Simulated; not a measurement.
Input file:

```
crystal:
  lattice:
    - [2.7730180182, 0.0, 0.0]
    - [0.0, 2.7730180182, 0.0]
    - [0.0, 0.0, 2.7730180182]
  atoms:
    - { symbol: Ir, position: [0.0, 0.0, 0.0] }
    - { symbol: O, position: [0.5, 0.5, 0.5] }
basis:
  ecutwfc: 420
kpoints:
  mp_grid: { grid: [16, 16, 16] }
hamiltonian:
  xc: pbesol
scf:
  occupations: { method: gaussian, width: 0.1 }
output:
  forces: true
  stress: true
  eigenvalues: true
  write_density: true
  write_potential: true
  elf: true
  volumetric_format: npy
relax:
  adjacent_minimum: "off"
  f_tol: 0.01
  max_steps: 80
  cell: { stress_tol: 0.05 }
```

Launched as:

```sh
dft run input.yaml --threads 1 --pin off --max-ram 2560MiB --backend cpu --events-out ev --progress --plain --runs-dir out
```

Below, planes, directions and counts refer to the conventional cell (a = 2.77 Å, b = 2.77 Å, c = 2.77 Å, α = 90.00°, β = 90.00°, γ = 90.00°).

The fields are those of the relaxed geometry.

Space group Pm-3m; started from the CsCl (B2) prototype, which need not be the ambient phase; computed without spin polarisation.

Level of theory: DFT PBEsol, scalar-relativistic, plane waves, PAW.

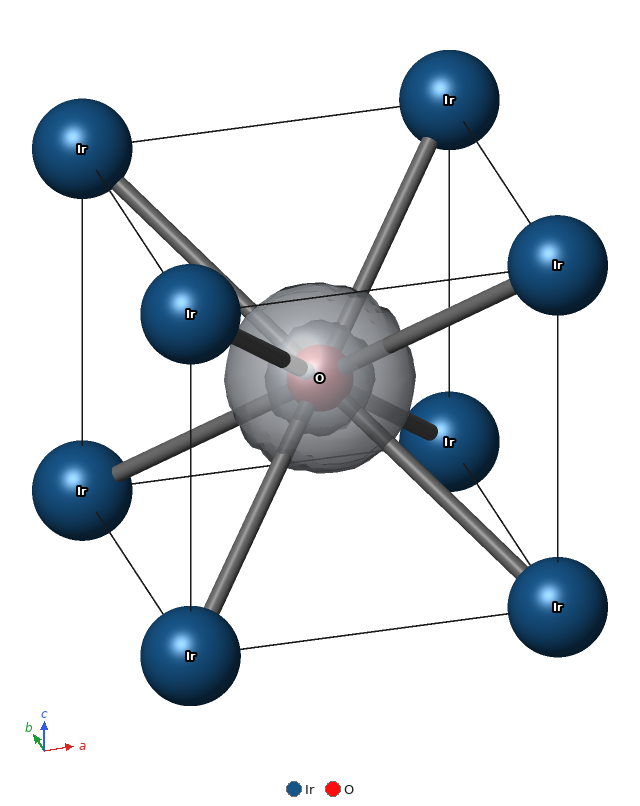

IrO. Isosurface of the electron localisation function at 0.75 (grey), seen at an oblique angle. Core shells and regions of very low density are left out. Sticks mark near contacts.

Core electrons are frozen (PAW), and the valence fields are smoothed inside the atomic spheres.

Question: Where are the electrons localised?

Answer: The ELF exceeds this value in one region wrapped around O (its valence shell), counted in one cell of 2 atoms. Any copies at cell faces, edges or corners count once. Along the contacts the grid gives the following. Ir–O (2.40 Å): the ELF is about 0.20 at the midpoint; no shared electron pair shows on this line.

Question: Does the calculation make it a metal, or give it a gap?

Answer: It has no gap at the Fermi level in this calculation; for some compounds with open d or f shells that is a failure of the functional, or of the magnetic order tried, and not a property.

Cost: a run of the PBEsol cell relaxation behind this (2 atoms in its input) needed 14 s of wall time on one thread of Intel Xeon Platinum 8259CL (Skylake/Cascade Lake), with a peak memory of 0.41 GiB. The host was shared with other jobs. The program was a development build.
